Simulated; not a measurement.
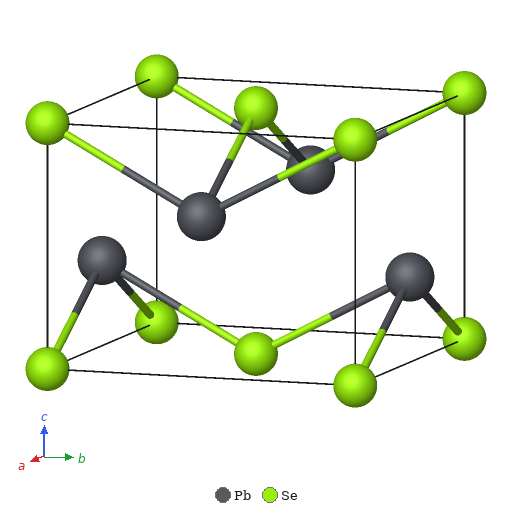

System: PbSe, space group P4/nmm (No. 129) (cell built by us, not taken from a database). The picture shows the conventional cell.

Structure:
```yaml
crystal:
  lattice:
    - [5.24429, 0.00000, 0.00000]
    - [0.00000, 5.24429, 0.00000]
    - [0.00000, 0.00000, 3.99483]
  atoms:
    - { symbol: Pb, position: [0.50000, 0.00000, 0.34655] }
    - { symbol: Pb, position: [0.00000, 0.50000, 0.65345] }
    - { symbol: Se, position: [0.00000, 0.00000, 0.00000] }
    - { symbol: Se, position: [0.50000, 0.50000, 0.00000] }
```

Calculation: plane-wave density functional theory, PAW datasets, Gaussian smearing 0.05 eV: equation of state, the given cell scaled in volume with shape and atoms relaxed at each volume (as far as symmetry leaves them free). Level: PBEsol, no spin polarisation.

- PAW set: soft_2
- wave cutoff: 420 eV
- k mesh: 6×6×8
- symmetry use: detected

V(given) is 27.47 Å³/atom.

Describe the result: the energy above the given cell against V/V(given). The V/V(given) takes the values 0.96, 0.98, 1.00, 1.02, 1.04.

The energy above the given cell is 4.33 meV/atom at V/V(given) 0.96 and 3.62 meV/atom at 1.04; the lowest computed point is at V/V(given) 1.00 (0.00 meV/atom). The fitted volume is 27.5 Å³/atom. The bulk modulus is 28.8 GPa.

```csv
V/V(given),energy above the given cell (meV/atom)
0.96,4.33
0.98,1.03
1.00,0.00
1.02,0.98
1.04,3.62
```

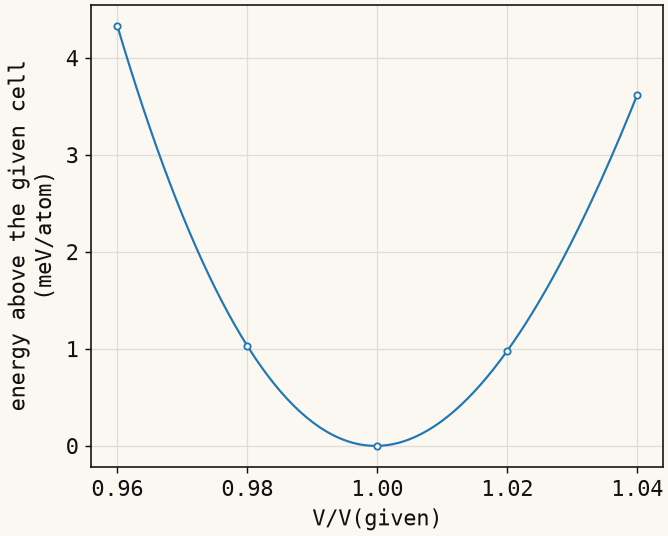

Wall time of the runs with 4 atoms in the input, where recorded: PBEsol fixed-volume relaxation (4 runs), 22 to 24 s each; PBEsol single point, 26 s. They ran on 4 threads (processor not recorded). Each time covers all that its run computed. The program was a development build.
